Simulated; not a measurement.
System: Al₂GaN₃, space group P31m (No. 157) (cell built by us, not taken from a database).

Input file:
```
crystal:
  lattice:
    - [5.4684966422, 0.0, 0.0]
    - [-2.7342483211, 4.7358570127, 0.0]
    - [0.0, 0.0, 5.103706649]
  atoms:
    - { symbol: Al, position: [0.6688037239, 0.0, 0.9972592712] }
    - { symbol: Al, position: [0.3311962761, 0.3311962761, 0.9972592712] }
    - { symbol: Al, position: [0.0, 0.6688037239, 0.9972592712] }
    - { symbol: Al, position: [0.0, 0.0, 0.4986446752] }
    - { symbol: Ga, position: [0.6666666667, 0.3333333333, 0.4985577224] }
    - { symbol: Ga, position: [0.3333333333, 0.6666666667, 0.4985577224] }
    - { symbol: "N", position: [0.675529503, 0.0, 0.3715340326] }
    - { symbol: "N", position: [0.324470497, 0.324470497, 0.3715340326] }
    - { symbol: "N", position: [0.0, 0.675529503, 0.3715340326] }
    - { symbol: "N", position: [0.0, 0.0, 0.8738132129] }
    - { symbol: "N", position: [0.6666666667, 0.3333333333, 0.8870228778] }
    - { symbol: "N", position: [0.3333333333, 0.6666666667, 0.8870228778] }
basis:
  ecutwfc: 420
kpoints:
  mp_grid: { grid: [6, 6, 6] }
hamiltonian:
  xc: pbe
scf:
  occupations: { method: fixed }
output:
  forces: true
  stress: true
  eigenvalues: true
  polarization: {}
elastic:
  mode: relaxed_ion
  stencil: two_point
```

Command:
```bash
dft run input.yaml --threads 4 --pin off --max-ram 8192MiB --backend cpu --events-out ev --progress --plain --runs-dir out
```

Calculation: proper piezoelectric stress tensor of an insulator from Berry phases at small strains, Voigt columns xx yy zz yz xz xy, Cartesian axes of the cell vectors; plane waves with PAW datasets, Γ-centred k mesh. Level: PBE, no spin polarisation.

- wave cutoff: 420 eV
- k mesh: 6×6×6
- occupations: fixed
- pressure: 0 GPa
- ions: relaxed
- strain amplitude: 0.002

Describe the result: the piezoelectric tensor e in Voigt notation.

The largest component is e33 = 1.06 C/m². Eight components exceed 1 % of the largest: e11 = −0.02, e12 = 0.02, e15 = −0.29, e24 = −0.29, e26 = 0.02, e31 = −0.48, e32 = −0.48, e33 = 1.06 C/m².

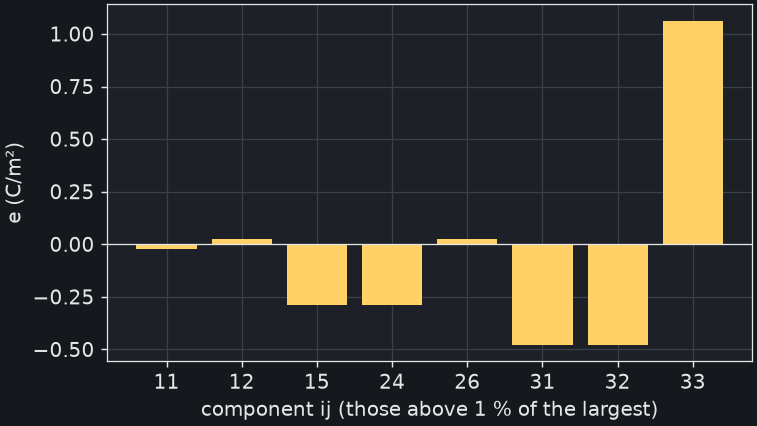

A run of the PBE elastic-constant calculation behind this (12 atoms in its input) took 4.7 min (wall time) on 4 threads of Intel Xeon 6975P-C (Granite Rapids), with a peak memory of 0.94 GiB. The host was shared with other jobs. The program was a development build.
